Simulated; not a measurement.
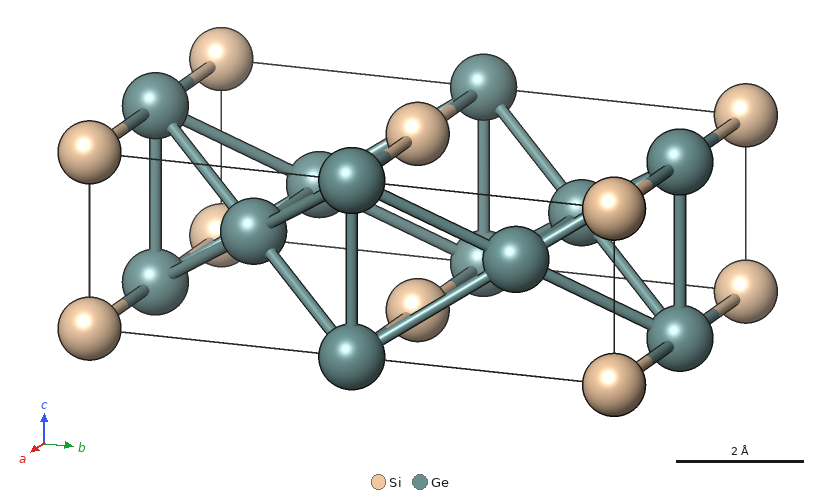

Ball-and-stick representation of a periodic structure, projected slightly off an axis. Atoms at the boundary of the conventional unit cell (the box) are drawn once for each face, edge or corner they touch. Cell: a = 5.74 Å, b = 8.89 Å, c = 2.90 Å, α = 90.00°, β = 90.00°, γ = 90.00°.

It goes back to a structure type filled with these elements by a generator (whether the compound takes this form wasn't checked). Earlier steps of the study may have refined or changed the cell and positions. It was run through an electronic-structure code as a DFT input.

Q: Notes on the structure:

A: The material is SiGe$_{3}$. Its lattice is base-centred orthorhombic, its space group Cmmm (No. 65). In the cell are 2 Si, 6 Ge, which makes 2 formula units. The numbers of neighbours within bonding distance are Si 2 and Ge 8 to 12 (mean 9.3).

Method used: unnamed code, DFT PBE, scalar-relativistic, plane waves, PAW. It ran with wavefunction cutoff 420 eV, k-points about 0.14 Å⁻¹ apart, Gaussian smearing of 0.1 eV, no spin polarisation.

Q: What does the calculation say: metal or gapped?

A: No gap: in this calculation bands cross the Fermi level.

Q: Predict the Bader charges.

A: Si -0.06 e; Ge +0.02 e.

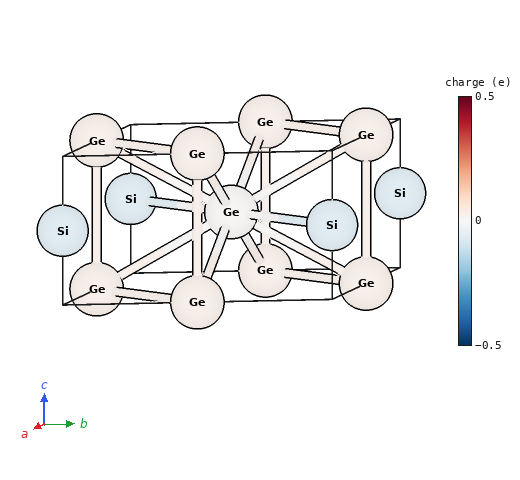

The atoms coloured by those charges. The run's cell of 4 atoms is drawn, so axes and origin can differ from the first picture.

Q: Can this geometry be taken as optimised?

A: Yes. All forces vanish to within 0.01 eV/Å. The pressure is 0.0 GPa, close to zero.

The PBE single point behind this (4 atoms in its input) needed 2 min (wall time) on one thread of Intel Xeon at 2.7 GHz, with a peak memory of 0.96 GiB. Launch command: `dft run input.yaml --threads 1 --pin off --max-ram 2560MiB --backend cpu --events-out ev --progress --plain --runs-dir out`. The host was shared, so the time is rough. The program was a development build.
